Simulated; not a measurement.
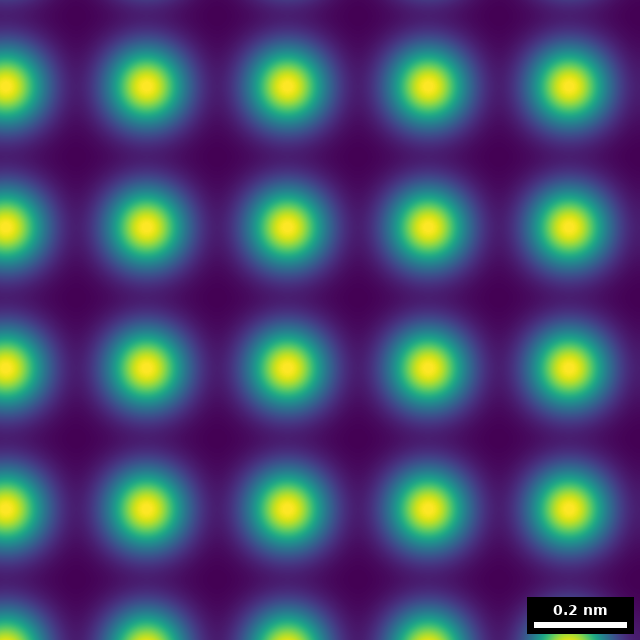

Z-contrast image of Ba. Simulated incoherent Z contrast: every atom adds Z^1.7 spread by a probe of 1.30 Å full width; channelling and multiple scattering are left out. The probe carries 25 % of its weight in a tail 2.5 times as wide. The display is stretched by a gamma of 0.8; percentages refer to the linear signal.

> Measure the repeat of the pattern.

The pattern repeats on a square net with a repeat of 3.1 Å.

> What is the plane group of the image?

p4mm: fourfold points with mirror lines through them along the axes and the diagonals.

> How many columns does the smallest repeating cell hold, and how many levels of brightness?

1 column in the primitive cell of 9.5 Å², all of one brightness.

The crystal is Ba (Fm-3m, No. 225) seen along [001]. Model: a calculation's starting geometry; the starting structure was generated, so it need not be a known form of this composition.

Time and hardware: the calculation behind this took 1.1 s of wall time on 2 threads of Intel Xeon 6975P-C (Granite Rapids). The host was shared, and the program was a development build.
